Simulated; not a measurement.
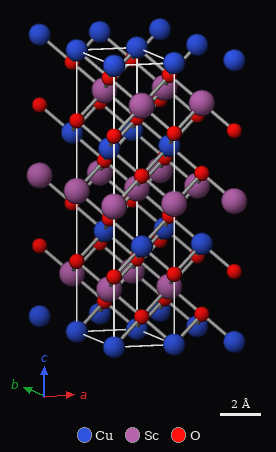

Starting structure of solid ScCuO$_{2}$ (a generated structure, set up in R-3m). The picture is a ball-and-stick view of the conventional cell (3 times the calculation's cell), repeated 2 × 2 × 1 with one cell outlined, seen from a free direction. Lengths and directions refer to the drawn axes.

Level of theory: DFT, PBEsol, plane waves, PAW.

Input file:
```yaml
crystal:
  lattice:
    - [1.518580402, 0.8767528039, 4.9596628242]
    - [-1.518580402, 0.8767528039, 4.9596628242]
    - [0.0, -1.7535056077, 4.9596628242]
  atoms:
    - { symbol: Cu, position: [1.0, 0.0, 0.0] }
    - { symbol: Sc, position: [0.5, 0.5, 0.5] }
    - { symbol: O, position: [0.25, 0.25, 0.25] }
    - { symbol: O, position: [0.75, 0.75, 0.75] }
kpoints:
  mp_grid: { grid: [8, 8, 8] }
hamiltonian:
  xc: pbesol
scf:
  occupations: { method: fermi_dirac, width: 0.03 }
relax:
  f_tol: 0.01
  cell: {}
  max_steps: 120
```

Launched with:
```bash
dft run input.yaml --threads 2 --pin off --max-ram 2211MiB --backend cpu --events-out ev --progress --plain --runs-dir out
```

> Where does the relaxation end?

The energy falls by 114 meV per atom in 7 accepted moves (10 points after the start). The largest force component goes from 2 to under 0.0001 eV/Å. Pressure: 8.55 GPa at the start and −0.01 GPa at the end. At 3 points the geometry stayed and the basis and grid were re-selected for the new cell (energy shift of 4.4 meV per atom at most each time). The largest moves relative to the cell, 0.14 Å, are those of O3 and O4. O3 goes along −c. Cu and Sc stay in place. The drawn cell changes as follows: a = b 3.037 → 3.174 Å (+4.5 %), c 14.879 → 14.441 Å (−2.9 %); the volume changes by +6.0 %. Some distances before and after: Sc2–Sc2 3.037 → 3.174 Å, Cu1–O3 2.148 → 2.270 Å, Sc2–O3 2.148 → 2.121 Å. Among the angles between lasting bonds that change: Sc2–O4–Sc2 90.0° → 96.9°, O3–Sc2–O4 90.0° → 83.1°, O3–Sc2–O3 90.0° → 96.9°. The space group stays R-3m (No. 166).

Step by step:

```tsv
step	E − E(0), meV/atom	largest force component, eV/Å	pressure, GPa	volume, Å³/atom	note
0	0.00	1.9594	8.55	9.905	
1	-95.52	0.7524	3.36	10.133	
2	-106.66	0.2751	1.10	10.294	
3	-109.86	0.0354	1.22	10.405	
4	-109.71	0.0174	-0.36	10.495	
5	-109.81	0.0004	0.00	10.477	
6	-114.21	0.0006	0.55	10.477	same geometry, new basis
7	-114.24	0.0014	0.02	10.499	
8	-114.35	0.0014	0.03	10.499	same geometry, new basis
9	-114.35	0.0000	-0.01	10.499	
10	-114.35	0.0000	-0.01	10.499	same geometry, new basis
```

The structure at the end:

```
Cu Sc O
1.0
     1.58699    0.91625    4.81358
    -1.58699    0.91625    4.81358
     0.00000   -1.83249    4.81358
Cu Sc O
1 1 2
Cartesian
  0.0000 0.0000 0.0000
  0.0000 0.0000 7.2204
  0.0000 0.0000 3.4739
  0.0000 0.0000 10.9668
```

After the run, drawn alike:

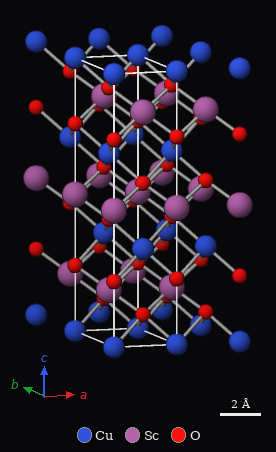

Run time: the PBEsol relaxation behind this (4 atoms in its input) took 69 s (wall time) on 2 threads of Intel Xeon at 2.5 GHz (Skylake/Cascade Lake), with a peak memory of 0.42 GiB. The host was shared with other jobs. The program was a development build.
